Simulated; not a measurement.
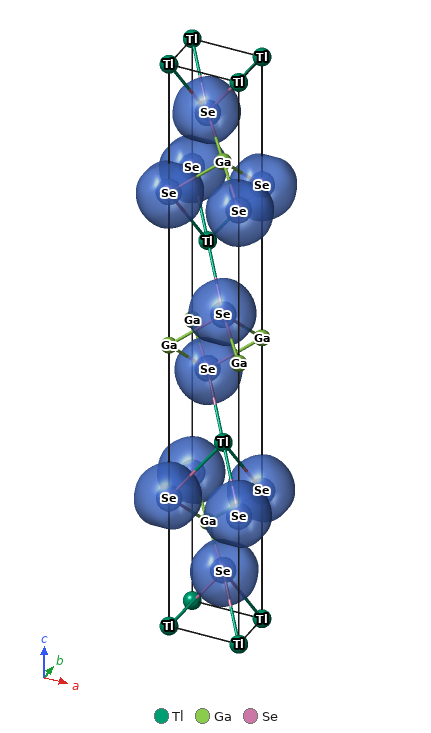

Figure. TlGaSe₂. Isosurface of the ELF at 0.6 (blue), seen slightly off an axis. Core shells and regions of very low density are left out. Sticks mark near contacts.

Space group R-3m; a cell that goes back to a database of computed crystals (as listed there, or changed since), not necessarily the ambient phase; started from the LiGaO2-166 prototype, which need not be the ambient phase.

All numbers below come from DFT, r2SCAN+rVV10, plane waves, PAW.

In a PAW calculation such maps are meaningful between the atoms, not at the nuclei.

```xyz
12
Lattice="3.8048 0.0000 0.0000 -1.9024 3.2951 0.0000 0.0000 0.0000 22.9227" Properties=species:S:1:pos:R:3 pbc="T T T"
Tl    0.0000    0.0000    0.0000
Tl    1.9024    1.0983    7.6408
Tl    0.0000    2.1967   15.2819
Ga    0.0000    2.1967    3.8205
Ga    0.0000    0.0000   11.4614
Ga    1.9024    1.0983   19.1022
Se    1.9024    1.0983    2.3993
Se    0.0000    2.1967   10.0401
Se    0.0000    0.0000   17.6812
Se    0.0000    0.0000    5.2415
Se    1.9024    1.0983   12.8826
Se    0.0000    2.1967   20.5234
```

### Where are the electrons localised?

The surface consists of six regions on Se in which the atom's valence shell and bonds are merged, counted in one cell of 12 atoms. Regions shared between cells count once. Along the contacts the grid gives the following. Ga–Se (2.62 Å): the ELF is about 0.70 at the midpoint. Tl–Se (3.25 Å): the ELF is about 0.15 at the midpoint.

Cost: the r2SCAN+rVV10 single point behind this (4 atoms in its input) took 26 s (wall time) on 2 threads of Arm Neoverse V1, with a peak memory of 0.87 GiB. The command was `dft run input.yaml --threads 2 --pin off --max-ram 2211MiB --backend cpu --events-out ev --progress --plain --runs-dir out`. The host was shared, so the time is rough. The program was a development build.
